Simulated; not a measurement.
## Two runs on GeSi

System: GeSi (Pmma, 4 atoms in the cell).
Method of run A: independent-particle optics of PBE bands, plane waves, PAW, no spin polarisation.

The structure was built on a prototype by a generator. The geometry comes from this level: r2SCAN. Text and figures count atoms from 1; the logs count them from 0 in places.

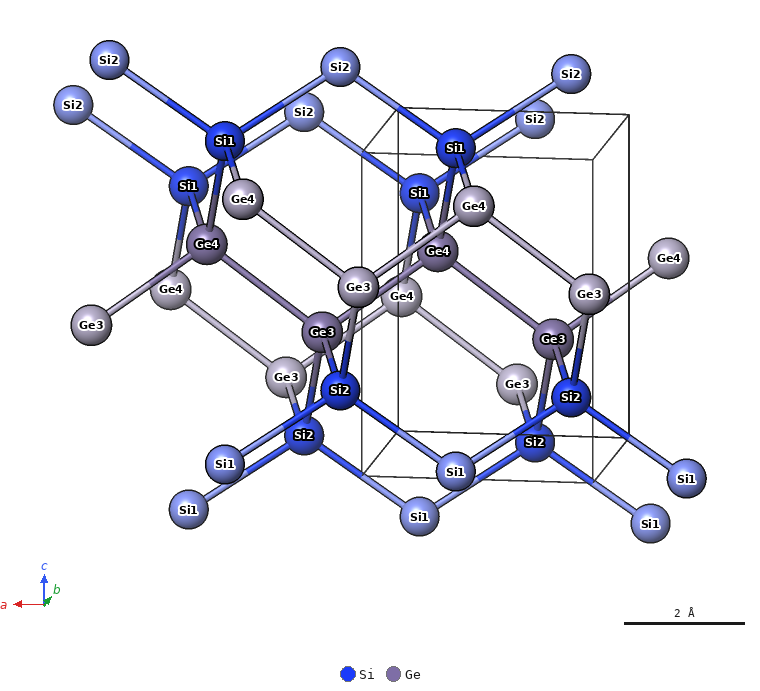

Figure 1. The input geometry (ball-and-stick view of the cell of the calculation, repeated 2 × 1 × 1, seen at an oblique angle; neighbours outside the cell are drawn fainter; atoms are numbered from 1 in the order of the input). An atom can appear more than once, as a periodic image. Near neighbours in the periodic cell (some may lie outside the picture): Si has 2 Ge at 2.40 Å and 2 Si at 2.37 Å; Ge has 2 Ge at 2.44 Å and 2 Si at 2.40 Å.

The input, run A:
```yaml
crystal:
  lattice:
    - [3.925281352, 0.0, 0.0]
    - [0.0, 3.9305886215, 0.0]
    - [0.0, 0.0, 5.5368564576]
  atoms:
    - { symbol: Si, position: [0.75, 0.0, 0.8799877308] }
    - { symbol: Si, position: [0.25, 0.0, 0.1200122692] }
    - { symbol: Ge, position: [0.25, 0.5, 0.3693836835] }
    - { symbol: Ge, position: [0.75, 0.5, 0.6306163165] }
kpoints:
  mp_grid: { grid: [6, 6, 4] }
hamiltonian:
  xc: pbe
scf:
  occupations: { method: fixed }
output:
  optics:
    e_range: [0, 12]
    de: 0.05
    sigma: 0.1
    bands: { spectra_wanted_up_to: 12 }
```

Launched with:
```bash
dft run input.yaml --threads 4 --pin off --max-ram 3686MiB --backend cpu --events-out ev --progress --plain --runs-dir out
```

Hardware: 4 threads of Arm Neoverse V1, 24 GiB of memory available, shared host.

Output, shortened to warnings, some set-up lines, iterations and results (run A):
```
Basis set: ecut = 420 eV, 1691 PW (Γ)
Symmetry: 8 space group operations
k-points: 48 of 144
Initial density: superposition of atomic densities (neutral atoms: chi_scale 0, normalization atom), corrected by the library's trained network
[...]
SCF iter   1: F=—  HF=-9861.476756 eV  |F-HF|=—  |Δ(HF+E_count)|=         —  Δρ=1.10e-3  dr2=8.83e-4  ethr=1.77e-3  ⟨swp⟩=4.1  Hψ=4345  notcnv=0  defer=83
SCF iter   2: F=—  HF=-9861.476096 eV  |F-HF|=—  |Δ(HF+E_count)|=   6.60e-4  Δρ=7.46e-4  dr2=3.75e-4  ethr=2.45e-6  ⟨swp⟩=2.0  Hψ=2400  notcnv=0  defer=96
SCF iter   3: F=—  HF=-9861.476056 eV  |F-HF|=—  |Δ(HF+E_count)|=   3.97e-5  Δρ=3.88e-4  dr2=1.36e-4  ethr=1.04e-6  ⟨swp⟩=2.0  Hψ=1536  notcnv=0  defer=91
SCF iter   4: F=—  HF=-9861.476100 eV  |F-HF|=—  |Δ(HF+E_count)|=   4.33e-5  Δρ=1.71e-4  dr2=2.88e-5  ethr=3.77e-7  ⟨swp⟩=2.8  Hψ=1973  notcnv=0  defer=55
SCF iter   5: F=—  HF=-9861.476105 eV  |F-HF|=—  |Δ(HF+E_count)|=   5.64e-6  Δρ=8.34e-5  dr2=4.24e-6  ethr=7.99e-8  ⟨swp⟩=2.9  Hψ=1928  notcnv=0  defer=2
SCF iter   6: F=—  HF=-9861.476104 eV  |F-HF|=—  |Δ(HF+E_count)|=   1.22e-6  Δρ=5.64e-6  dr2=5.30e-8  ethr=1.18e-8  ⟨swp⟩=2.0  Hψ=1911  notcnv=0
SCF iter   7: F=—  HF=-9861.476105 eV  |F-HF|=—  |Δ(HF+E_count)|=   8.58e-7  Δρ=3.72e-6  dr2=6.41e-9  ethr=1.47e-10  ⟨swp⟩=2.0  Hψ=1920  notcnv=0
SCF iter   8: F=—  HF=-9861.476105 eV  |F-HF|=—  |Δ(HF+E_count)|=  8.40e-10  Δρ=1.50e-6  dr2=9.96e-10  ethr=1.78e-11  ⟨swp⟩=2.0  Hψ=1893  notcnv=0
SCF iter   9: F=—  HF=-9861.476105 eV  |F-HF|=—  |Δ(HF+E_count)|=  6.08e-10  Δρ=3.73e-7  dr2=5.90e-11  ethr=2.77e-12  ⟨swp⟩=2.0  Hψ=1916  notcnv=0
SCF iter  10: F=-9861.476105 eV  HF=-9861.476105 eV  |F-HF|=3.64e-12  |Δ(HF+E_count)|=  4.37e-11  Δρ=2.07e-8  dr2=3.16e-13  ethr=1.00e-12  ⟨swp⟩=3.9  Hψ=3591  notcnv=0
SCF 1 converged in 10 iterations: F = -9861.476105 eV  dr2 = 3.16e-13
NSCF: frozen V_eff on 48 k-points
Optics k sum: 0 of 48 k-points
Optics k sum: 3 of 48 k-points
Optics k sum: 5 of 48 k-points
Optics k sum: 8 of 48 k-points
Optics k sum: 10 of 48 k-points
Optics k sum: 12 of 48 k-points
Optics k sum: 15 of 48 k-points
Optics k sum: 17 of 48 k-points
Optics k sum: 20 of 48 k-points
Optics k sum: 22 of 48 k-points
Optics k sum: 24 of 48 k-points
Optics k sum: 27 of 48 k-points
Optics k sum: 29 of 48 k-points
Optics k sum: 32 of 48 k-points
Optics k sum: 34 of 48 k-points
Optics k sum: 36 of 48 k-points
Optics k sum: 39 of 48 k-points
Optics k sum: 41 of 48 k-points
Optics k sum: 44 of 48 k-points
Optics k sum: 46 of 48 k-points
Optics k sum: 48 of 48 k-points
Optics k sum: 0 of 48 k-points
Optics k sum: 3 of 48 k-points
Optics k sum: 5 of 48 k-points
Optics k sum: 8 of 48 k-points
Optics k sum: 10 of 48 k-points
Optics k sum: 12 of 48 k-points
Optics k sum: 15 of 48 k-points
Optics k sum: 17 of 48 k-points
Optics k sum: 20 of 48 k-points
Optics k sum: 22 of 48 k-points
Optics k sum: 24 of 48 k-points
Optics k sum: 27 of 48 k-points
Optics k sum: 29 of 48 k-points
Optics k sum: 32 of 48 k-points
Optics k sum: 34 of 48 k-points
Optics k sum: 36 of 48 k-points
Optics k sum: 39 of 48 k-points
Optics k sum: 41 of 48 k-points
Optics k sum: 44 of 48 k-points
Optics k sum: 46 of 48 k-points
Optics k sum: 48 of 48 k-points
[...]
```

Run B used a changed input.

The two runs side by side:

| quantity | run A | run B |
| --- | --- | --- |
| outcome | converged | converged |
| free energy per atom (eV) | −2465.3690 | −2470.9719 |
| gap on the mesh (eV) | 0.37 | 0.61 |
| SCF iterations | 10 | 9 |
| irreducible k-points | 48 | 48 |
| plane waves at Γ | 1691 | 2165 |
| wall time (shared host) | 26 s | 43 s |

Which change of the input explains these differences?

The change (lines with − go, lines with + come):
```diff
-  xc: pbe
+  xc: r2scan
```

The total energies belong to different methods, so their difference says nothing on which is more stable or more accurate. The gap on the mesh goes from 0.37 to 0.61 eV. The functional changes from PBE to r2SCAN. The SCF takes 9 iterations against 10. The default cutoff goes from 420 to 500 eV with the change. The plane waves at Γ go from 1691 to 2165. On the same kind of shared host run B took about 1.6 times as long.

Output, shortened to warnings, some set-up lines, iterations and results (run B):
```
Basis set: ecut = 500 eV, 2165 PW (Γ), exchange–correlation on 120×120×180 points (64 copies of the dense FFT grid, shifted against one another)
Symmetry: 8 space group operations
k-points: 48 of 144
Initial density: superposition of atomic densities (neutral atoms: chi_scale 0, normalization atom), corrected by the library's trained network
[...]
SCF iter   1: F=—  HF=-9883.868992 eV  |F-HF|=—  |Δ(HF+E_count)|=         —  Δρ=5.60e-3  dr2=2.71e-2  dr2_τ=1.59e-2  ethr=1.77e-3  ⟨swp⟩=4.2  Hψ=4355  notcnv=0  defer=88
SCF iter   2: F=—  HF=-9883.888311 eV  |F-HF|=—  |Δ(HF+E_count)|=   1.93e-2  Δρ=1.98e-3  dr2=3.21e-3  dr2_τ=4.34e-5  ethr=7.52e-5  ⟨swp⟩=2.7  Hψ=2454  notcnv=0  defer=95
SCF iter   3: F=—  HF=-9883.887717 eV  |F-HF|=—  |Δ(HF+E_count)|=   5.94e-4  Δρ=1.28e-3  dr2=1.04e-3  dr2_τ=1.02e-5  ethr=8.91e-6  ⟨swp⟩=2.0  Hψ=2016  notcnv=0  defer=96
SCF iter   4: F=—  HF=-9883.887569 eV  |F-HF|=—  |Δ(HF+E_count)|=   1.48e-4  Δρ=1.89e-4  dr2=2.00e-5  dr2_τ=1.77e-7  ethr=2.89e-6  ⟨swp⟩=2.0  Hψ=1382  notcnv=0  defer=96
SCF iter   5: F=—  HF=-9883.887570 eV  |F-HF|=—  |Δ(HF+E_count)|=   1.66e-6  Δρ=3.50e-5  dr2=1.38e-6  dr2_τ=9.13e-9  ethr=5.55e-8  ⟨swp⟩=3.0  Hψ=2124  notcnv=0  defer=55
SCF iter   6: F=—  HF=-9883.887569 eV  |F-HF|=—  |Δ(HF+E_count)|=   1.05e-6  Δρ=5.89e-6  dr2=5.31e-8  dr2_τ=8.65e-10  ethr=3.82e-9  ⟨swp⟩=2.0  Hψ=1920  notcnv=0  defer=1
SCF iter   7: F=—  HF=-9883.887569 eV  |F-HF|=—  |Δ(HF+E_count)|=   1.31e-8  Δρ=2.05e-6  dr2=4.61e-9  dr2_τ=3.62e-11  ethr=1.47e-10  ⟨swp⟩=3.0  Hψ=1963  notcnv=0  defer=1
SCF iter   8: F=—  HF=-9883.887569 eV  |F-HF|=—  |Δ(HF+E_count)|=  2.55e-10  Δρ=5.33e-7  dr2=2.25e-10  dr2_τ=1.29e-12  ethr=1.28e-11  ⟨swp⟩=2.0  Hψ=1906  notcnv=0  defer=1
SCF iter   9: F=-9883.887569 eV  HF=-9883.887569 eV  |F-HF|=0.00e0  |Δ(HF+E_count)|=  3.64e-12  Δρ=7.78e-8  dr2=4.54e-12  dr2_τ=4.78e-14  ethr=1.00e-12  ⟨swp⟩=3.6  Hψ=4422  …
SCF 1 converged in 9 iterations: F = -9883.887569 eV  dr2 = 4.54e-12
NSCF: frozen V_eff on 48 k-points
Optics k sum: 0 of 48 k-points
Optics k sum: 3 of 48 k-points
Optics k sum: 5 of 48 k-points
Optics k sum: 8 of 48 k-points
Optics k sum: 10 of 48 k-points
Optics k sum: 12 of 48 k-points
Optics k sum: 15 of 48 k-points
Optics k sum: 17 of 48 k-points
Optics k sum: 20 of 48 k-points
Optics k sum: 22 of 48 k-points
Optics k sum: 24 of 48 k-points
Optics k sum: 27 of 48 k-points
Optics k sum: 29 of 48 k-points
Optics k sum: 32 of 48 k-points
Optics k sum: 34 of 48 k-points
Optics k sum: 36 of 48 k-points
Optics k sum: 39 of 48 k-points
Optics k sum: 41 of 48 k-points
Optics k sum: 44 of 48 k-points
Optics k sum: 46 of 48 k-points
Optics k sum: 48 of 48 k-points
Optics k sum: 0 of 48 k-points
Optics k sum: 3 of 48 k-points
Optics k sum: 5 of 48 k-points
Optics k sum: 8 of 48 k-points
Optics k sum: 10 of 48 k-points
Optics k sum: 12 of 48 k-points
Optics k sum: 15 of 48 k-points
Optics k sum: 17 of 48 k-points
Optics k sum: 20 of 48 k-points
Optics k sum: 22 of 48 k-points
Optics k sum: 24 of 48 k-points
Optics k sum: 27 of 48 k-points
Optics k sum: 29 of 48 k-points
Optics k sum: 32 of 48 k-points
Optics k sum: 34 of 48 k-points
Optics k sum: 36 of 48 k-points
Optics k sum: 39 of 48 k-points
Optics k sum: 41 of 48 k-points
Optics k sum: 44 of 48 k-points
Optics k sum: 46 of 48 k-points
Optics k sum: 48 of 48 k-points
[...]
```
